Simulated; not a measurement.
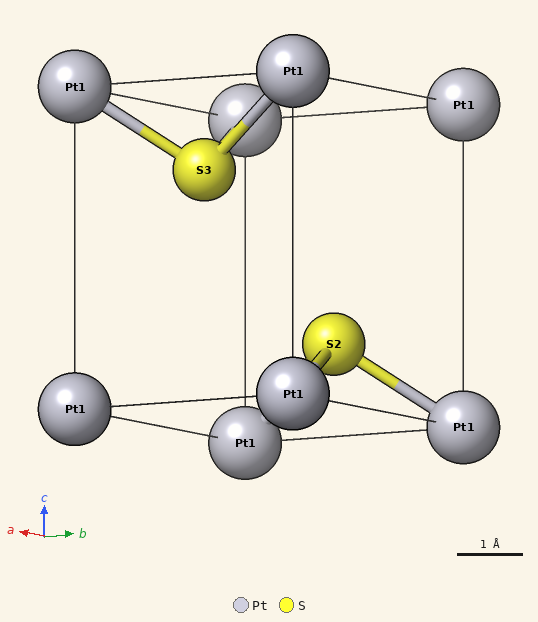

Fig. 1: The input geometry (ball-and-stick view of the cell of the calculation, seen at an oblique angle; atoms are numbered from 1 in the order of the input). An atom can appear more than once, as a periodic image. Near neighbours in the periodic cell (some may lie outside the picture): Pt has 6 S at 2.39 Å; S has 3 Pt at 2.39 Å.

## Run report: PtS2, Wannier-function calculation

- system: PtS2 (P-3m1, 3 atoms in the cell)
- method: maximally localised Wannier functions of PBE bands, plane waves, PAW, no spin polarisation

The structure was built on a prototype by a generator. The geometry comes from this level: r2scan-rvv10. It belongs to a series of runs on one base structure; here: anion s p. Figures and captions count atoms from 1; the log counts them from 0 in places.

Log:
```
scf.n_extra_bands = 6 over 15 filled bands (N_el = 30.0): the run solves 21 bands
Engine: dft, aarch64-unknown-linux-gnu
Pseudopotentials: kind: paw
Pseudopotential: Pt, paw, valence charge 18, recommended cutoff 420 eV (normal), Pt.paw
Pseudopotential: S, paw, valence charge 6, recommended cutoff 420 eV (normal), S.paw
Functional definition: PBE
  parameter kappa = 0.804
  parameter beta = 0.06672455060314922
  exchange = pbe_x(kappa = kappa, mu = beta*pi^2/3)
  correlation = pbe_c(beta = beta)
Crystal: 3 atoms, lattice volume = 55.993 Å³
Basis set: ecut = 420 eV, 1079 PW (Γ)
Bands: 21, of which v1, the nominal top of the filled ones, is band 15 counted from 1 (14 counted from 0)
Symmetry: 12 space group operations
Space group: P-3m1 (ITA 164), of the structure as read, at distance tolerance 3.8e-5 Å
k-points: 24 of 144
Non-local potential: Pt, projectors of the file, l = 0: 3, l = 1: 2, l = 2: 2, l = 3: 1
Non-local potential: S, projectors of the file, l = 0: 2, l = 1: 2, l = 2: 2
PAW form: soft (Blöchl's): semilocal exchange-correlation on the pseudo side does not see the compensation charge
PAW one-centre angular grid: Pt, 590 points (default); XC on 64 Gauss nodes
PAW one-centre angular grid: S, 110 points (default); XC on 64 Gauss nodes
Initial density: superposition of atomic densities (neutral atoms: chi_scale 0, normalization atom), corrected by the library's trained network
Initial wavefunctions: pseudopotential atomic-orbital guess
Functional: x = pbe(κ = 0.804, μ = 0.2195149727645171), c = pbe(β = 0.06672455060314922)
SCF iter   1: F=—  HF=-14328.187424 eV  |F-HF|=—  |Δ(HF+E_count)|=         —  Δρ=3.00e-3  dr2=2.99e-3  ethr=1.77e-3  ⟨swp⟩=4.9  Hψ=2155  notcnv=0  defer=95
preconditioner: auto → Resta (q_TF=auto, 2.459 Å⁻¹)  ε∞=5.4  [insulator: Δε(μ)=0.851 eV  Ē_g=11.154 eV  n_scr=22 (ndim 8)  ℏωp=23.3 eV  f_vac=0.018  ε∞_Penn≈5.4]
SCF iter   2: F=—  HF=-14328.188072 eV  |F-HF|=—  |Δ(HF+E_count)|=   6.48e-4  Δρ=1.54e-3  dr2=1.09e-3  ethr=9.98e-6  ⟨swp⟩=2.0  Hψ=1003  notcnv=0  defer=96
SCF iter   3: F=—  HF=-14328.188351 eV  |F-HF|=—  |Δ(HF+E_count)|=   2.79e-4  Δρ=6.33e-4  dr2=2.97e-4  ethr=3.63e-6  ⟨swp⟩=2.0  Hψ=713  notcnv=0  defer=96
SCF iter   4: F=—  HF=-14328.188311 eV  |F-HF|=—  |Δ(HF+E_count)|=   3.95e-5  Δρ=1.67e-4  dr2=1.17e-5  ethr=9.91e-7  ⟨swp⟩=2.7  Hψ=670  notcnv=0  defer=63
SCF iter   5: F=—  HF=-14328.188314 eV  |F-HF|=—  |Δ(HF+E_count)|=   2.55e-6  Δρ=4.62e-5  dr2=2.00e-6  ethr=3.89e-8  ⟨swp⟩=2.0  Hψ=689  notcnv=0  defer=43
SCF iter   6: F=—  HF=-14328.188315 eV  |F-HF|=—  |Δ(HF+E_count)|=   1.29e-6  Δρ=1.98e-5  dr2=2.85e-7  ethr=6.68e-9  ⟨swp⟩=2.0  Hψ=691  notcnv=0  defer=43
SCF iter   7: F=-14328.188315 eV  HF=-14328.188315 eV  |F-HF|=7.25e-9  |Δ(HF+E_count)|=   1.50e-7  Δρ=2.99e-6  dr2=4.10e-9  ethr=3.33e-10  ⟨swp⟩=8.0  Hψ=2000  notcnv=0
SCF 1 converged in 7 iterations: F = -14328.188315 eV  dr2 = 4.10e-9
  greatest PAW one-centre occupation: 1.000 electrons in one spin orbital (limit 2), on the Pt atom at site 0 (counted from 0), in its partial waves of l = 0
```

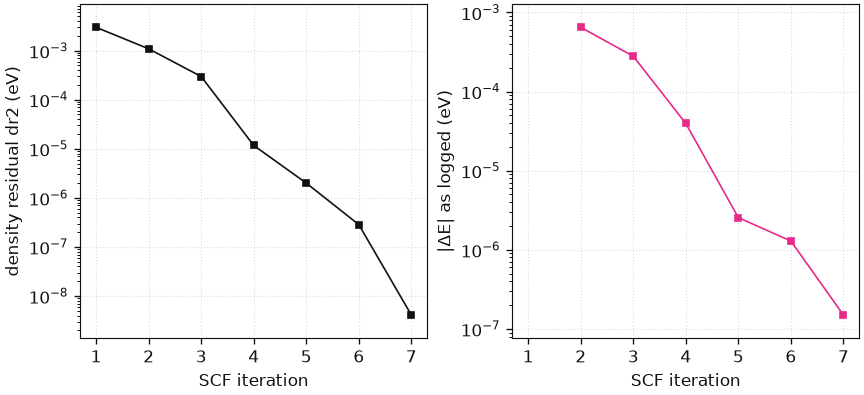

Fig. 2: Convergence of the self-consistent field: density residual dr2 and size of the energy change against the SCF iteration. The residual falls at every step.

```
NSCF: frozen V_eff on 93 k-points
NSCF: frozen V_eff on 27 k-points
the Wannier pass solved 27 of the 144 points of its mesh, and has the states at the others by symmetry: states obtained by the crystal's operations at points that were solved too leave a residual of 4.31e-13 eV (read by the count's bands and the next), within 1.11e-5 eV
NSCF: frozen V_eff on 27 k-points
the Wannier pass solved 27 of the 144 points of its mesh, and has the states at the others by symmetry: states obtained by the crystal's operations at points that were solved too leave a residual of 4.09e-13 eV (read by the count's bands and the next), within 1.11e-5 eV
SCF converged after 7 iterations
Free energy (F): -14328.188315 eV
Harris-Foulkes:  -14328.188315 eV  (|F-HF|=7.25e-9)
Internal energy: -14328.188315 eV  (E = F + TS)
E sigma→0 (E₀):  -14328.188315 eV
Fermi energy:    10.564935 eV
--- Per-component energies (eV) ---
  E_band       = -325.743612
  E_kinetic    = 850.655168
  E_local      = -3111.758046  (includes V_loc(G=0)·N_el)
  E_nonlocal   = 255.272116
  E_hartree    = 1227.899147
  E_xc         = -456.178046
  E_vxc        = -478.011383  (∫ρ·V_xc dr)
  E_paw        = -10653.894428  (= ΣΔE_a)
  E_vpaw       = -297.697675  (= ΣTr[D̂ρ^β])
  E_aug_tail   = 0.000189  (compensation charges beyond the density's cutoff)
  E_ewald      = -2440.184415
  E_smearing   = -0.000000  (= −TS)
  E_closure    = -0.000000  (closes the sum)
  Σ components = -14328.188315   (vs F -14328.188315, Δ=0.00e0)
--- Band table (eV; the first three rows and the last of 24) ---
  k-point 0: bands = ["-88.7712", "-42.9980", "-42.9980", "-42.9042", "-4.5588", "-1.7380", "3.7935", "4.1166", "4.1166", "6.8618", "6.8618", "8.6145", "9.5482", "9.5482", "10.5649", "12.7127", "12.7127", "15.3324", "15.9966", "18.5884", "18.5884"]
  k-point 1: bands = ["-88.7712", "-42.9980", "-42.9980", "-42.9042", "-4.4050", "-2.1081", "4.1285", "4.1285", "4.3944", "6.8511", "6.8511", "8.4350", "9.4292", "9.4292", "9.9414", "12.9663", "12.9663", "15.6327", "16.8601", "18.4628", "18.4628"]
  k-point 2: bands = ["-88.7712", "-42.9980", "-42.9980", "-42.9042", "-4.2047", "-2.4976", "4.1406", "4.1406", "5.1223", "6.8410", "6.8410", "8.0016", "9.3191", "9.3191", "9.4995", "13.2297", "13.2297", "16.1212", "17.6293", "18.2815", "18.2815"]
  k-point 23: bands = ["-88.7708", "-43.0132", "-43.0132", "-42.9011", "-2.4355", "-2.4355", "4.3886", "4.3886", "4.5052", "6.3481", "6.3481", "6.9589", "7.2870", "8.7367", "8.7367", "12.6821", "12.6821", "17.5575", "18.4186", "18.4186", "18.5769"]
Wannier search: line search 1 of at most 3000: gauge-dependent spread (as the search counts it) 3.9612755 Å², largest recent change 2.8e-1 Å² and fall left 1.4e-3 Å² against conv_tol 1.0e-8 Å², 0 stops escaped
```

File rho_z.tsv:
```
# z_ang	rho[e/angstrom^3]
# format = dft-planar-average/11
# lattice	3.552641581	0.000000000	0.000000000
# lattice	-1.776320790	3.076677860	0.000000000
# lattice	0.000000000	0.000000000	5.122711046
# sites	3
# site	78	0.000000000	0.000000000	0.000000000
# site	16	0.000000000	2.051118573	1.225659727
# site	16	1.776320790	1.025559287	3.897051319
0.000000	1.533639e0
0.142298	1.462335e0
0.284595	1.281722e0
0.426893	1.055687e0
0.569190	8.373709e-1
0.711488	6.636554e-1
0.853785	5.479210e-1
0.996083	4.733800e-1
1.138380	4.184533e-1
1.280678	3.799177e-1
1.422975	3.550011e-1
1.565273	3.307980e-1
1.707570	2.939410e-1
1.849868	2.421030e-1
1.992165	1.851440e-1
2.134463	1.352608e-1
2.276760	9.953350e-2
2.419058	7.889897e-2
2.561356	7.225997e-2
2.703653	7.889897e-2
2.845951	9.953350e-2
2.988248	1.352608e-1
3.130546	1.851440e-1
3.272843	2.421030e-1
3.415141	2.939410e-1
3.557438	3.307980e-1
3.699736	3.550011e-1
3.842033	3.799177e-1
3.984331	4.184533e-1
4.126628	4.733800e-1
4.268926	5.479210e-1
4.411223	6.636554e-1
4.553521	8.373709e-1
4.695818	1.055687e0
4.838116	1.281722e0
4.980414	1.462335e0
```

File v_z.tsv:
```
# z_ang	v_es[eV]	v_tot[eV]
# format = dft-planar-average/11
# xc	pbe
# density_cutoff_ev	1680
# datasets	Pt=:simpson_from_first_knot:soft	S=:simpson_from_first_knot:soft
# lattice	3.552641581	0.000000000	0.000000000
# lattice	-1.776320790	3.076677860	0.000000000
# lattice	0.000000000	0.000000000	5.122711046
# sites	3
# site	78	0.000000000	0.000000000	0.000000000
# site	16	0.000000000	2.051118573	1.225659727
# site	16	1.776320790	1.025559287	3.897051319
0.000000	-4.060264e0	-1.827040e1
0.142298	-3.700821e0	-1.783686e1
0.284595	-2.683493e0	-1.660378e1
0.426893	-1.329511e0	-1.492010e1
0.569190	-1.543588e-2	-1.319349e1
0.711488	1.188179e0	-1.156431e1
0.853785	2.298424e0	-1.014251e1
0.996083	3.146913e0	-9.080076e0
1.138380	3.755019e0	-8.211085e0
1.280678	4.355269e0	-7.192110e0
1.422975	5.102692e0	-5.828254e0
1.565273	6.207739e0	-3.962508e0
1.707570	7.881233e0	-1.528031e0
1.849868	1.000825e1	1.300623e0
1.992165	1.202997e1	4.042612e0
2.134463	1.344750e1	6.162988e0
2.276760	1.425887e1	7.555409e0
2.419058	1.468724e1	8.347577e0
2.561356	1.482069e1	8.592604e0
2.703653	1.468724e1	8.347577e0
2.845951	1.425887e1	7.555409e0
2.988248	1.344750e1	6.162988e0
3.130546	1.202997e1	4.042612e0
3.272843	1.000825e1	1.300623e0
3.415141	7.881233e0	-1.528031e0
3.557438	6.207739e0	-3.962508e0
3.699736	5.102692e0	-5.828254e0
3.842033	4.355269e0	-7.192110e0
3.984331	3.755019e0	-8.211085e0
4.126628	3.146913e0	-9.080076e0
4.268926	2.298424e0	-1.014251e1
4.411223	1.188179e0	-1.156431e1
4.553521	-1.543588e-2	-1.319349e1
4.695818	-1.329511e0	-1.492010e1
4.838116	-2.683493e0	-1.660378e1
4.980414	-3.700821e0	-1.783686e1
```

File wannier.spreads.toml:
```
omega_i_ang2 = 14.070885592288732
omega_d_ang2 = 0.01279741201529175
omega_od_ang2 = 1.8722985838889346
omega_total_ang2 = 15.955981588192959
least_projectability = 0.7850505184766596
b_vectors_match_mmn = true
n_iter = 31
converged = true
rejected_fitted_steps = 0

[[wannier]]
r = [1.7763212452859332, 1.0255592991322602, 3.4613771847779]
spread = 1.9284173285940298

[[wannier]]
r = [0.00000017524028443873988, 2.051118712165828, 1.661333765169055]
spread = 1.9284176322224873

[[wannier]]
r = [2.2320323420060864, 0.7624543138667712, 4.167048041174964]
spread = 2.0165240717322277

[[wannier]]
r = [0.4557115314961124, 2.3142237281992433, 0.9556632458406878]
spread = 2.016524232018253

[[wannier]]
r = [1.776320235078618, 1.5517696658786024, 4.167047653223024]
spread = 2.0165243373491286

[[wannier]]
r = [-0.00000009618858876544672, 1.5249081139643956, 0.9556636029234004]
spread = 2.016524421865176

[[wannier]]
r = [-0.4557116182044229, 2.314223731472342, 0.9556635786422658]
spread = 2.0165245136206416

[[wannier]]
r = [1.3206093051487278, 0.762453861059263, 4.167047118070135]
spread = 2.016525050791188

[[curvature_check]]
after_line_search = 16
omega_tilde_before_ang2 = 2.29283068950473
krylov_steps = 42
lowest_ritz_value_ang2 = -0.9204970465960427
residual_ang2 = 1.2372240097674485e-17
settled = true
first_negative_step = 3
curvature_along_ang2 = -0.9190686198678054
angle_rad = 0.6842379478331504
omega_tilde_after_ang2 = 2.0765067702953055
outcome = "escaped"

[[curvature_check]]
after_line_search = 31
omega_tilde_before_ang2 = 1.8850959959042264
krylov_steps = 33
lowest_ritz_value_ang2 = 0.37555288532936354
residual_ang2 = 3.9261489458624875e-9
settled = true
outcome = "no-negative-curvature"
```

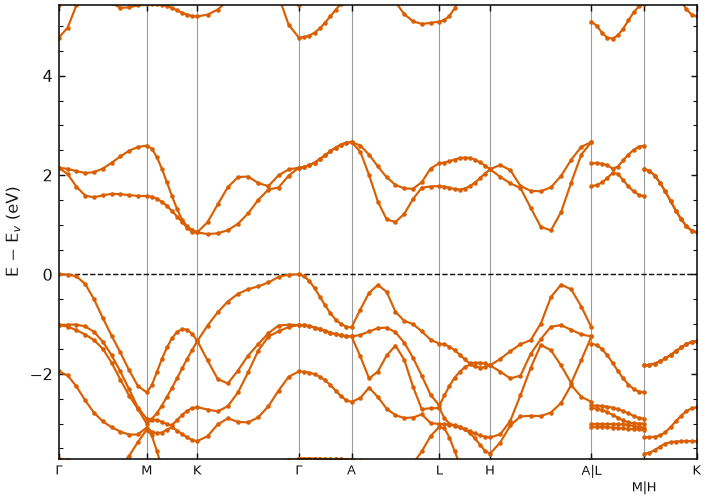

Fig. 3: Band structure along Γ–M–K–Γ–A–L–H–A|L–M|H–K, with energies from the valence-band top. There is a gap of 0.81 eV on this path, indirect, from Γ to between K and Γ.

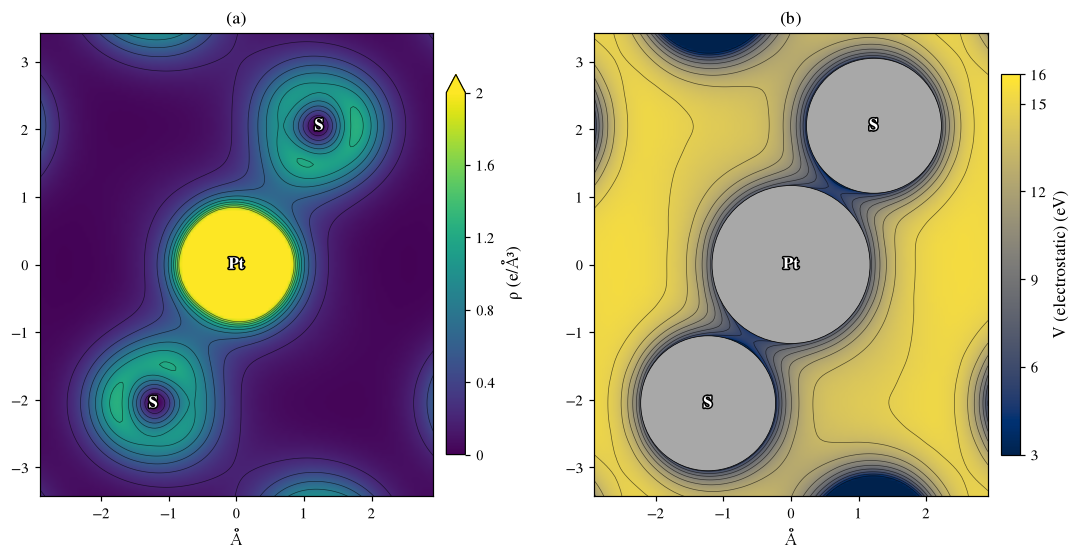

Fig. 4: (a) valence pseudo-density; (b) electrostatic potential (local pseudopotential plus Hartree) felt by an electron on the (110) plane of the conventional cell. Grey discs, where drawn, cover atomic cores. Pt–S (2.39 Å): the density is about 0.67 e/Å³ at the midpoint. Away from the nuclei the density in this plane falls to 0.01 e/Å³ at its lowest. Outside the cores the potential energy rises away from the atoms and is highest about 2.2 Å from the nearest atoms; outside the discs it spans about 11 eV, and its zero is arbitrary. In a PAW calculation such maps are meaningful between the atoms, not at the nuclei.

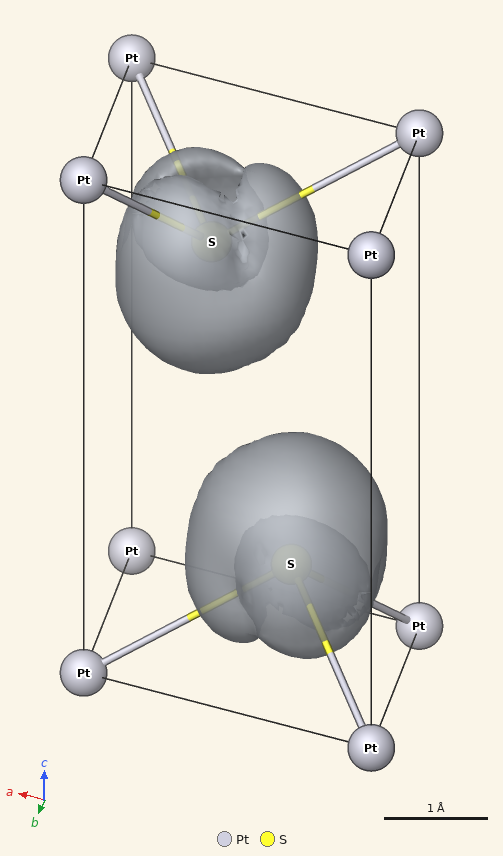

Fig. 5: Isosurface of the electron localisation function at 0.75 (grey), seen at an oblique angle. Only the valence region is drawn (cores and ρ < 0.01 e/Å³ removed). Sticks mark near contacts. The outline is the cell set on symmetry axes. Values along some short contacts: Pt–S (2.39 Å): the ELF is about 0.45 at the midpoint.

The run was set up as follows.

Input:
```yaml
crystal:
  lattice:
    - [3.5526415808, 0.0, 0.0]
    - [-1.7763207904, 3.0766778595, 0.0]
    - [0.0, 0.0, 5.1227110462]
  atoms:
    - { symbol: Pt, position: [0.0, 0.0, 0.0] }
    - { symbol: S, position: [0.3333333333, 0.6666666667, 0.239259977] }
    - { symbol: S, position: [0.6666666667, 0.3333333333, 0.760740023] }
kpoints:
  mp_grid: { grid: [6, 6, 4] }
  band_path:
    path:
      - [[0.0, 0.0, 0.0], [0.5, 4.488268318175e-17, 5.399258509701e-18], [0.3333333333333, 0.3333333333333, 2.281995155701e-18], [0.0, 0.0, 0.0], [1.988100177295e-34, 1.015704107325e-34, 0.5], [0.5, 4.369978098438e-17, 0.5], [0.3333333333333, 0.3333333333333, 0.5], [1.988100177295e-34, 1.015704107325e-34, 0.5]]
      - [[0.5, 4.369978098438e-17, 0.5], [0.5, 4.488268318175e-17, 5.399258509701e-18]]
      - [[0.3333333333333, 0.3333333333333, 0.5], [0.3333333333333, 0.3333333333333, 2.281995155701e-18]]
    npoints: 10
hamiltonian:
  xc: pbe
scf:
  occupations: { method: fixed }
  n_extra_bands: 6
output:
  forces: false
  stress: false
  eigenvalues: true
  wannier:
    kmesh: [6, 6, 4]
    projections: [{ species: S, l: s, shell: 3 }, { species: S, l: p, shell: 3 }]
    minimise: true
    write_hr: true
    conv_tol: 1.0e-08
    max_iter: 3000
  write_density: true
  write_potential: true
  elf: true
  volumetric_format: npy
```

File wannier.win:
```
! dft wannier90 interface
! projections by site (counted from 0) and shell: 1 3S, 2 3S, 1 3P, 2 3P
! states of the run's bands (counted from 1): 5-6, combinations of 7-17
! their least projectability: 0.7851
num_bands = 8
num_wann  = 8
num_iter  = 2000
conv_tol = 1e-8
conv_window = 5
guiding_centres = true
write_hr = true

begin unit_cell_cart
Ang
       3.5526415807920864                      0.0                      0.0
      -1.7763207903960432       3.0766778595068534                      0.0
                      0.0                      0.0             5.1227110462
end unit_cell_cart

begin atoms_frac
Pt                       0.0                      0.0                      0.0
S         0.3333333333333333       0.6666666666666666              0.239259977
S         0.6666666666666666       0.3333333333333333              0.760740023
end atoms_frac

mp_grid = 6 6 4
```

Run as:
```bash
dft run input.yaml --threads 4 --pin off --max-ram 3686MiB --backend cpu --events-out ev --progress --plain --runs-dir out
```

Summary:

- outcome: converged
- space group (tolerance 0.01 Å): P-3m1 (164)
- electrons treated: 30
- free energy: −14328.1883 eV
- total spread of the Wannier functions: 15.956 Å²
- Fermi energy: 10.565 eV
- gap on the k-point mesh: 0.84 eV
- hardware: 4 threads of Arm Neoverse V2, 24 GiB of memory available, shared host
- wall time: 2.5 s (CPU time 8.8 s)
- peak memory: 0.35 GiB

Remarks:

Spin–orbit coupling is left out, which matters for Pt.
